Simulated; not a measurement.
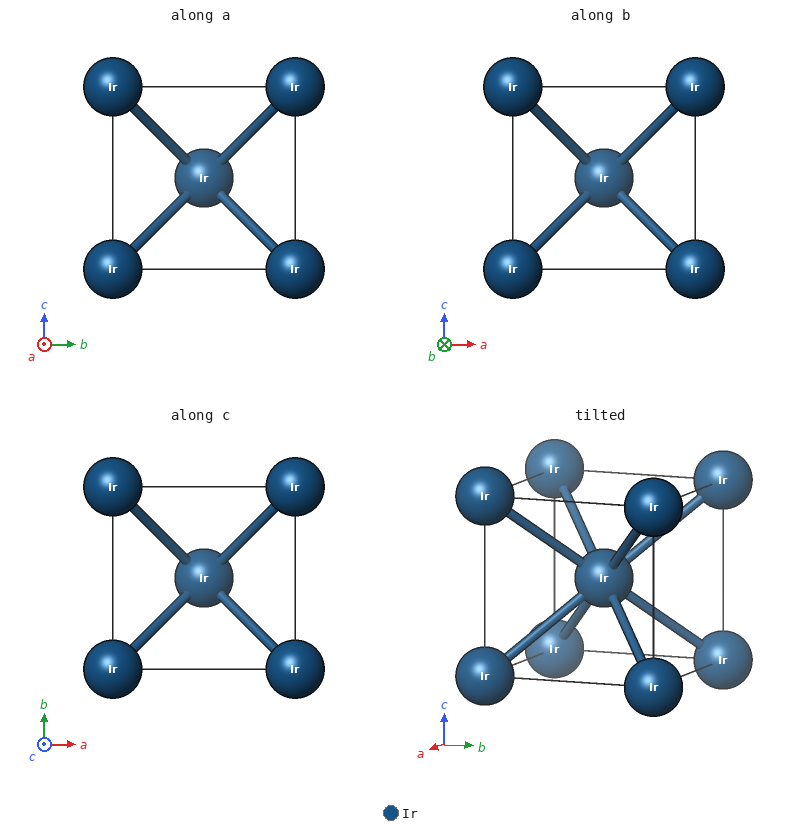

Ball-and-stick representation of a periodic structure, projected along the a axis, along the b axis, along the c axis and slightly off an axis. The conventional unit cell is drawn as a box.

Lattice parameters: a = 3.061 Å, b = 3.061 Å, c = 3.061 Å, α = 90.00°, β = 90.00°, γ = 90.00°. Put a along x and b in the xy plane.

Question: Write down what is shown as a POSCAR file.

Answer:
```
Ir
1.0
     3.061    0.000    0.000
     0.000    3.061    0.000
     0.000    0.000    3.061
Ir
2
Direct
  0.0000 0.0000 0.0000
  0.5000 0.5000 0.5000
```

Starting structure: a structure type filled with this element by a generator (whether the element takes this form wasn't checked). The cell was then set to another volume. It was run through an electronic-structure code as a DFT input.

At this level of theory the cell isn't at rest (compressed, at 9 GPa), so its distances can differ from those at equilibrium, the more so the softer the solid.

Time and hardware: the r2SCAN single point behind this took 3.4 s (wall time) on 2 threads (processor not recorded). The program was a development build.
